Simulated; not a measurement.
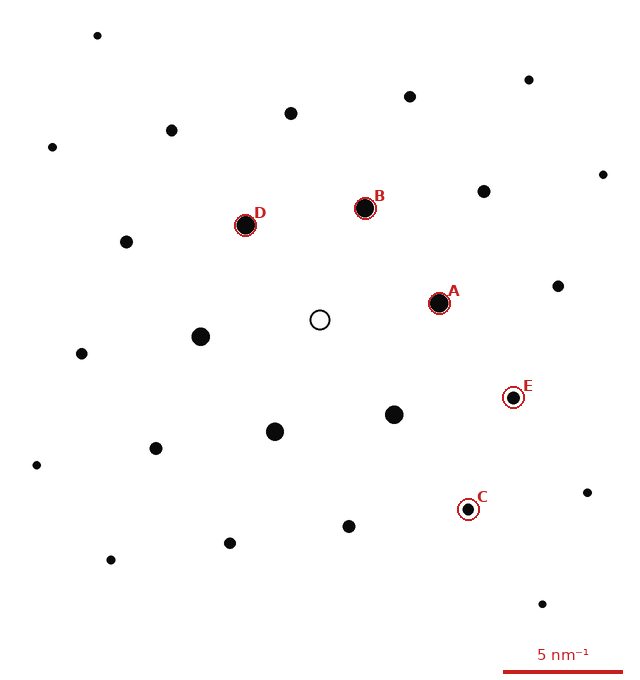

The pattern is a kinematic simulation for 100 kV electrons (no multiple scattering; isotropic B = 1 Å²). The zone axis points towards the electron source and the pattern is seen from the source side.

Crystal: Ag, space group Pm-3m (No. 221), a = 2.786 Å. Structure: the geometry relaxed with DFT, revPBE, plane waves (420 eV) with PAW, scalar-relativistic; the starting structure was generated, so it need not be a known form of this composition.

Spot A is indexed 0 -1 1 and spot B 1 -1 0.

Question: Index the other marked spots.

Answer: C = 2A − 2B = -2 0 2 (d = 0.985 Å). D = −A + B = 1 0 -1 (d = 1.970 Å). E = 2A − B = -1 -1 2 (d = 1.137 Å).

Question: Which zone axis is this?

Answer: The cross product of A and B is parallel to [111]; every spot obeys hu + kv + lw = 0.

The revPBE relaxation behind this took 4 s of wall time on 2 threads (processor not recorded). The program was a development build.
